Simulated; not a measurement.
## Band-structure calculation of AlIn3Sb4 (part 1 of 2)

The run: band-structure calculation of AlIn3Sb4 (8 atoms in the cell). Method and program: DFT, HSE06, plane waves, PAW, no spin polarisation (unnamed code).

The structure was built on a prototype by a generator; it need not be a known phase. The geometry comes from this level: r2SCAN. Figures and captions count atoms from 1; the log counts them from 0 in places.

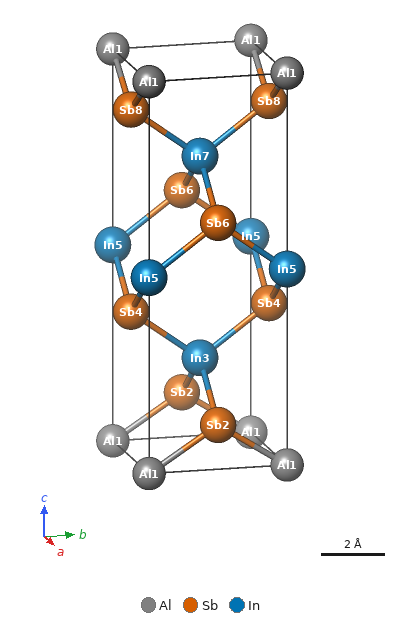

Fig. 1: The structure as given in the input (ball-and-stick view of the cell of the calculation, seen slightly off an axis; atoms are numbered from 1 in the order of the input). An atom can appear more than once, as a periodic image. Near neighbours in the periodic cell (some may lie outside the picture): Al has 4 Sb at 2.71 Å; Sb has 2 Al at 2.71 Å and 2 In at 2.83 Å; In has 4 Sb at 2.82 to 2.83 Å; Sb has 4 In at 2.82 Å.

Input:
```yaml
crystal:
  lattice:
    - [4.5673452272, 0.0, 0.0]
    - [0.0, 4.5673452272, 0.0]
    - [0.0, 0.0, 12.905866363]
  atoms:
    - { symbol: Al, position: [0.0, 0.0, 0.0] }
    - { symbol: Sb, position: [0.0, 0.5, 0.1129225865] }
    - { symbol: In, position: [0.5, 0.5, 0.2426776831] }
    - { symbol: Sb, position: [0.5, 0.0, 0.371284338] }
    - { symbol: In, position: [0.0, 0.0, 0.5] }
    - { symbol: Sb, position: [0.0, 0.5, 0.628715662] }
    - { symbol: In, position: [0.5, 0.5, 0.7573223169] }
    - { symbol: Sb, position: [0.5, 0.0, 0.8870774135] }
kpoints:
  mp_grid: { grid: [4, 4, 2] }
  band_path:
    path:
      - [0.0, 0.0, 0.0]
      - [0.0, 0.5, 0.0]
      - [0.5, 0.5, 0.0]
      - [0.0, 0.0, 0.5]
      - [0.0, 0.5, 0.5]
      - [0.5, 0.5, 0.5]
    npoints: 1
hamiltonian:
  xc: hse06
scf:
  occupations: { method: fermi_dirac, width: 0.02 }
  n_extra_bands: 6
output:
  forces: true
  stress: true
  eigenvalues: true
```

Run as:
```bash
dft run input.yaml --threads 4 --pin off --max-ram 6451MiB --backend cpu --events-out ev --progress --plain --runs-dir out
```

The program's output:
```
Warning: output.stress: scf.convergence.dr2_threshold = 1e-7 eV (the SCF's general default) is looser than the 8e-10 eV advised for a printed stress (1e-10 eV for each atom of the cell: 8). What an SCF threshold leaves in a stress goes as its square root, and in the free energy as the threshold itself, and one threshold admits the most on a small cell: of the crystals measured, under no hybrid functional and no lock of the moments, on runs that ended without the residual-converged pass, on stresses that held no estimate of that error, the worst erred by over 100 MPa in a component at 1e-7 eV an atom and by under 5 at 1e-10. Set scf.convergence.dr2_threshold to 8e-10 eV or tighter. The threshold is an SCF's pass mark: one that does not reach it within its budget of iterations ends unconverged, or closes short of it on a stop that the run arms, and scf.convergence.dr2_threshold's page says what that costs each kind of run
Warning: output.stress: scf.exx.energy_threshold = 1e-6 eV is looser than the 8e-8 eV advised for a stress under a hybrid functional (1e-8 eV for each atom of the cell: 8). Every SCF of the exchange loop can meet its threshold on dr2 while the loop round them stops early: no threshold on dr2 bounds what that leaves in the stress. Set scf.exx.energy_threshold to 8e-8 eV or tighter. The threshold is the loop's pass mark: a loop that does not reach it within its budget of cycles ends unconverged, and scf.exx.energy_threshold's page has the law
scf.n_extra_bands = 6 over 51 filled bands (N_el = 102.0): the run solves 57 bands
Engine: dft, x86_64-unknown-linux-gnu
Pseudopotentials: kind: paw
Pseudopotential: Al, paw, valence charge 3, recommended cutoff 420 eV (normal), Al.paw
Pseudopotential: Sb, paw, valence charge 15, recommended cutoff 420 eV (normal), Sb.paw
Pseudopotential: In, paw, valence charge 13, recommended cutoff 420 eV (normal), In.paw
Functional definition: HSE06
  parameter a = 0.25
  parameter omega = 0.11/bohr
  exchange = pbe_x - a*pbe_x_sr(omega) + a*exact_x_sr(omega)
  correlation = pbe_c
Crystal: 8 atoms, lattice volume = 269.225 Å³
Basis set: ecut = 420 eV, 5323 PW (Γ), exchange–correlation on 64×64×180 points (8 copies of the dense FFT grid, shifted against one another)
Bands: 57, of which v1, the nominal top of the filled ones, is band 51 counted from 1 (50 counted from 0)
Symmetry: 8 space group operations
Space group: P-4m2 (ITA 115), of the structure as read, at distance tolerance 6.5e-5 Å
k-points: 12 of 32
Non-local potential: Al, projectors of the file, l = 0: 2, l = 1: 2, l = 2: 1
Non-local potential: Sb, projectors of the file, l = 0: 2, l = 1: 2, l = 2: 2, l = 3: 2
Non-local potential: In, projectors of the file, l = 0: 2, l = 1: 2, l = 2: 2, l = 3: 2
PAW form: soft (Blöchl's): semilocal exchange-correlation on the pseudo side does not see the compensation charge
PAW frozen core: Al, regenerated for the run's functional, and the local potential with it (the file was generated under x = pbe(κ = 0.804, μ = 0.2195149727645171), c = pbe(β = 0.06672455060314922))
PAW frozen core: Sb, regenerated for the run's functional, and the local potential with it (the file was generated under x = pbe(κ = 0.804, μ = 0.2195149727645171), c = pbe(β = 0.06672455060314922))
PAW frozen core: In, regenerated for the run's functional, and the local potential with it (the file was generated under x = pbe(κ = 0.804, μ = 0.2195149727645171), c = pbe(β = 0.06672455060314922))
PAW one-centre angular grid: Al, 110 points (default); XC on 64 Gauss nodes
PAW one-centre angular grid: Sb, 590 points (default); XC on 64 Gauss nodes
PAW one-centre angular grid: In, 590 points (default); XC on 64 Gauss nodes
Initial density: superposition of atomic densities (neutral atoms: chi_scale 0, normalization atom), corrected by the library's trained network
Initial wavefunctions: pseudopotential atomic-orbital guess
Functional: x = pbe(κ = 0.804, μ = 0.2195149727645171), c = pbe(β = 0.06672455060314922), warm-up for x = pbe(κ = 0.804, μ = 0.2195149727645171) + 0.25 (exact − pbe) at short range (hse, ω = 0.20786987370883472 Å⁻¹), c = pbe(β = 0.06672455060314922); HSE06 as pw.x's `hse` composes it (authors' and Libxc's form: `xc: wpbeh`)
SCF iter   1: F=—  HF=-43269.783454 eV  |F-HF|=—  |Δ(HF+E_count)|=         —  Δρ=1.71e-3  dr2=1.67e-2  ethr=1.77e-3  ⟨swp⟩=9.7  Hψ=2897  notcnv=0
preconditioner: auto → none  [insulator: Δε(μ)=0.539 eV  Ē_g=11.614 eV  σ=0.020 eV  W_gap=0.61  n_scr=56 (ndim 8)  ℏωp=17.8 eV  f_vac=0.090  D(μ)=2.07/eV (n_scr^D=4)]
SCF iter   2: F=—  HF=-43269.784653 eV  |F-HF|=—  |Δ(HF+E_count)|=   1.20e-3  Δρ=6.00e-4  dr2=5.22e-3  ethr=1.64e-5  ⟨swp⟩=7.3  Hψ=2402  notcnv=0  defer=17
SCF iter   3: F=—  HF=-43269.785899 eV  |F-HF|=—  |Δ(HF+E_count)|=   1.25e-3  Δρ=5.22e-4  dr2=1.25e-2  ethr=5.12e-6  ⟨swp⟩=6.8  Hψ=1868  notcnv=0  defer=10  recentre
iter 4 solved again at ethr=3.53e-7 eV; its pass at ethr=5.12e-6 eV (dr2=3.60e-4 eV) is discarded
SCF iter   4: F=—  HF=-43269.784346 eV  |F-HF|=—  |Δ(HF+E_count)|=   1.55e-3  Δρ=2.50e-4  dr2=3.64e-4  ethr=3.53e-7  ⟨swp⟩=3.2  Hψ=3067  notcnv=0  defer=4
SCF iter   5: F=—  HF=-43269.784541 eV  |F-HF|=—  |Δ(HF+E_count)|=   1.95e-4  Δρ=6.18e-5  dr2=1.19e-5  ethr=3.53e-7  ⟨swp⟩=3.8  Hψ=1494  notcnv=0  defer=2
SCF iter   6: F=—  HF=-43269.784564 eV  |F-HF|=—  |Δ(HF+E_count)|=   2.30e-5  Δρ=3.46e-5  dr2=2.73e-6  ethr=1.17e-8  ⟨swp⟩=5.2  Hψ=2003  notcnv=0  defer=2
SCF iter   7: F=—  HF=-43269.784569 eV  |F-HF|=—  |Δ(HF+E_count)|=   4.85e-6  Δρ=1.27e-5  dr2=4.32e-7  ethr=2.68e-9  ⟨swp⟩=4.2  Hψ=1746  notcnv=0  defer=1
SCF iter   8: F=—  HF=-43269.784570 eV  |F-HF|=—  |Δ(HF+E_count)|=   8.30e-7  Δρ=5.64e-6  dr2=8.05e-8  ethr=4.24e-10  ⟨swp⟩=4.3  Hψ=1646  notcnv=0  defer=1
SCF iter   9: F=—  HF=-43269.784570 eV  |F-HF|=—  |Δ(HF+E_count)|=   1.56e-8  Δρ=1.29e-6  dr2=8.59e-9  ethr=7.89e-11  ⟨swp⟩=4.2  Hψ=1931  notcnv=0  defer=1
SCF iter  10: F=—  HF=-43269.784570 eV  |F-HF|=—  |Δ(HF+E_count)|=   4.66e-9  Δρ=4.76e-7  dr2=9.72e-10  ethr=8.42e-12  ⟨swp⟩=4.7  Hψ=1800  notcnv=0  defer=1
SCF iter  11: F=-43269.784570 eV  HF=-43269.784570 eV  |F-HF|=7.28e-11  |Δ(HF+E_count)|=  6.04e-10  Δρ=1.66e-7  dr2=8.19e-11  ethr=1.00e-12  ⟨swp⟩=5.6  Hψ=1659  notcnv=1
SCF 1 converged in 11 iterations: F = -43269.784570 eV  dr2 = 8.19e-11
  greatest PAW one-centre occupation: 0.995 electrons in one spin orbital (limit 2), on the Sb atom at site 5 (counted from 0), in its partial waves of l = 2
Initial density: handed on by an earlier stage of this run
Initial wavefunctions: those handed on with the density
Functional: x = pbe(κ = 0.804, μ = 0.2195149727645171) + 0.25 (exact − pbe) at short range (hse, ω = 0.20786987370883472 Å⁻¹), c = pbe(β = 0.06672455060314922); HSE06 as pw.x's `hse` composes it (authors' and Libxc's form: `xc: wpbeh`)
Exchange kernel: α = 0.2500, screened, ω = 0.2079 Å⁻¹, Wigner–Seitz truncation, v(0) = 1044.2560 eV·Å³, q-mesh 4×4×2, nearest image of the exchange supercell L = 18.27 Å, pair-density grid 24×24×60, without the augmentation charges, whose exchange is taken in its separable form by FFT convolution over the k-point mesh (sized by the pseudopotential files, 32×32×90 at the most), smooth part of the exact exchange by density-matrix convolution
Frozen-core exchange: fock
iter 1 solved again at ethr=3.33e-5 eV; its pass at ethr=1.00e-1 eV (dr2=3.40e-2 eV) is discarded
SCF iter   1: F=—  HF=-43299.604840 eV  |F-HF|=—  |Δ(HF+E_count)|=         —  Δρ=4.90e-3  dr2=3.86e-2  ethr=3.33e-5  ⟨swp⟩=5.8  Hψ=3955  notcnv=0
preconditioner: auto → none  [insulator: Δε(μ)=0.616 eV  Ē_g=13.287 eV  σ=0.020 eV  W_gap=1.00  n_scr=56 (ndim 8)  ℏωp=17.8 eV  f_vac=0.081  D(μ)=0.00/eV (n_scr^D=0)]
SCF iter   2: F=—  HF=-43299.625758 eV  |F-HF|=—  |Δ(HF+E_count)|=   2.09e-2  Δρ=2.48e-3  dr2=9.16e-3  ethr=3.33e-5  ⟨swp⟩=5.1  Hψ=1766  notcnv=0
SCF iter   3: F=—  HF=-43299.628647 eV  |F-HF|=—  |Δ(HF+E_count)|=   2.89e-3  Δρ=5.78e-4  dr2=1.58e-2  ethr=8.86e-6  ⟨swp⟩=5.7  Hψ=1799  notcnv=0
SCF iter   4: F=—  HF=-43299.625994 eV  |F-HF|=—  |Δ(HF+E_count)|=   2.65e-3  Δρ=3.46e-4  dr2=2.97e-3  ethr=8.86e-6  ⟨swp⟩=6.0  Hψ=1763  notcnv=0
SCF iter   5: F=—  HF=-43299.625392 eV  |F-HF|=—  |Δ(HF+E_count)|=   6.01e-4  Δρ=1.45e-4  dr2=1.94e-4  ethr=2.86e-6  ⟨swp⟩=3.9  Hψ=1414  notcnv=0
SCF iter   6: F=-43299.625367 eV  HF=-43299.625369 eV  |F-HF|=2.37e-6  |Δ(HF+E_count)|=   2.31e-5  Δρ=4.04e-5  dr2=3.52e-6  ethr=1.87e-7  ⟨swp⟩=4.2  Hψ=1576  notcnv=0
SCF 2 stopped early in 6 iterations: F = -43299.625367 eV  dr2 = 3.52e-6
  Residual-converged pass: ⟨swp⟩=5.1  Hψ=2637  notcnv=0  max |occ|·‖R‖ = 5.7e-6 eV (tolerance 6.7e-6 eV)  dr2=4.19e-6  dr2_onsite=8.72e-7  max |Δocc| = 2.8e-12
hybrid outer 1: dexx = +3.332e-2 eV, tail = 1.30e-4 eV
Exchange kernel: α = 0.2500, screened, ω = 0.2079 Å⁻¹, Wigner–Seitz truncation, v(0) = 1044.2560 eV·Å³, q-mesh 4×4×2, nearest image of the exchange supercell L = 18.27 Å, pair-density grid 24×24×60, without the augmentation charges, whose exchange is taken in its separable form by FFT convolution over the k-point mesh (sized by the pseudopotential files, 32×32×90 at the most), smooth part of the exact exchange by density-matrix convolution
Frozen-core exchange: fock
SCF iter   1: F=—  HF=-43299.624731 eV  |F-HF|=—  |Δ(HF+E_count)|=         —  Δρ=3.38e-5  dr2=3.15e-6  ethr=6.35e-7  ⟨swp⟩=6.2  Hψ=1552  notcnv=0
preconditioner: auto → none  [insulator: Δε(μ)=0.709 eV  Ē_g=13.276 eV  σ=0.020 eV  W_gap=1.00  n_scr=56 (ndim 8)  ℏωp=17.8 eV  f_vac=0.082  D(μ)=0.00/eV (n_scr^D=0)]
SCF iter   2: F=—  HF=-43299.624734 eV  |F-HF|=—  |Δ(HF+E_count)|=   2.87e-6  Δρ=1.57e-5  dr2=9.19e-7  ethr=2.95e-9  ⟨swp⟩=5.2  Hψ=2124  notcnv=0
SCF iter   3: F=—  HF=-43299.624734 eV  |F-HF|=—  |Δ(HF+E_count)|=   2.19e-7  Δρ=7.15e-6  dr2=1.30e-6  ethr=8.84e-10  ⟨swp⟩=5.2  Hψ=1803  notcnv=0  defer=1
SCF iter   4: F=—  HF=-43299.624734 eV  |F-HF|=—  |Δ(HF+E_count)|=   2.06e-7  Δρ=3.70e-6  dr2=4.08e-7  ethr=8.84e-10  ⟨swp⟩=4.8  Hψ=1496  notcnv=0  defer=1
SCF iter   5: F=—  HF=-43299.624734 eV  |F-HF|=—  |Δ(HF+E_count)|=   8.40e-8  Δρ=1.76e-6  dr2=2.71e-8  ethr=3.93e-10  ⟨swp⟩=4.4  Hψ=1445  notcnv=0  defer=2
SCF iter   6: F=-43299.624734 eV  HF=-43299.624734 eV  |F-HF|=2.98e-10  |Δ(HF+E_count)|=   3.23e-9  Δρ=4.18e-7  dr2=5.54e-10  ethr=2.62e-11  ⟨swp⟩=5.1  Hψ=1685  notcnv=0  defer=10
SCF 3 converged in 6 iterations: F = -43299.624734 eV  dr2 = 5.54e-10
  Residual-converged pass: ⟨swp⟩=4.2  Hψ=2273  notcnv=0  max |occ|·‖R‖ = 2.6e-7 eV (tolerance 2.7e-7 eV)  dr2=6.34e-10  dr2_onsite=7.74e-11  max |Δocc| = 4.4e-16
```

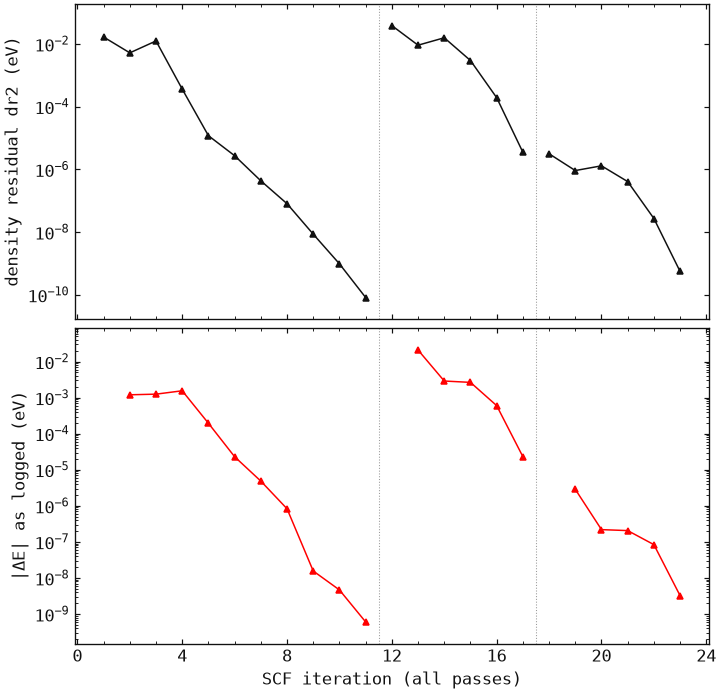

Fig. 2: Convergence of the self-consistent field: density residual dr2 and size of the energy change against the SCF iteration. The run starts with a semilocal functional; after that each stretch between dotted lines is one SCF of the hybrid functional between two exact rebuilds of the exchange operator by the outer loop. Early passes are stopped at a loose threshold. The passes take 11, 6 and 6 iterations.

```
hybrid outer 2: dexx = +1.542e-6 eV, tail = 2.19e-8 eV, Δε = 2.38e-3 eV (about 4.94e-5 eV left of the loop's levels), ΔF = 7.29e-3 eV/Å (tail 6.96e-4)
NSCF: frozen V_eff on 6 k-points
hybrid SCF converged: 2 outer / 12 inner (+11 warm-up), last move |dexx| = 1.54e-6 eV, tail = 2.19e-8 eV
Stability not checked: this state was not tested for a lower state beside it, because the functional holds exact exchange (a hybrid, or Hartree-Fock), whose exchange loop this test does not read (fock_operator; see scf.lower_state_search)
Free energy (F): -43299.624733 eV
Frozen-core exchange: fock
Harris-Foulkes:  -43299.624733 eV  (|F-HF|=2.98e-10)
Internal energy: -43299.624733 eV  (E = F + TS)
E sigma→0 (E₀):  -43299.624733 eV
Fermi energy:    6.831744 eV
--- Per-component energies (eV) ---
  E_band       = -1209.754232
  E_kinetic    = 1579.283685
  E_local      = -11997.207442  (includes V_loc(G=0)·N_el)
  E_nonlocal   = 2562.846999
  E_hartree    = 5232.722146
  E_xc         = -987.596135
  E_vxc        = -569.483962  (∫ρ·V_xc dr)
  E_exx        = -262.915961  (= α·E_x^exact, valence–valence)
  E_paw        = -31263.305839  (= ΣΔE_a)
  E_vpaw       = -2724.805482  (= ΣTr[D̂ρ^β])
  E_aug_tail   = 0.000071  (compensation charges beyond the density's cutoff)
  E_ewald      = -8165.042331
  E_core_change = 1.590080  (= ΣΔE_core)
  E_smearing   = -0.000000  (= −TS)
  E_closure    = -0.000006  (closes the sum)
  Σ components = -43299.624733   (vs F -43299.624733, Δ=0.00e0)
```

Cost: the HSE06 single point behind this (8 atoms in its input) needed 1.8 min (wall time) on 4 threads of Intel Xeon 6975P-C (Granite Rapids), with a peak memory of 4.9 GiB. The host was shared, and the unnamed code was a development build.
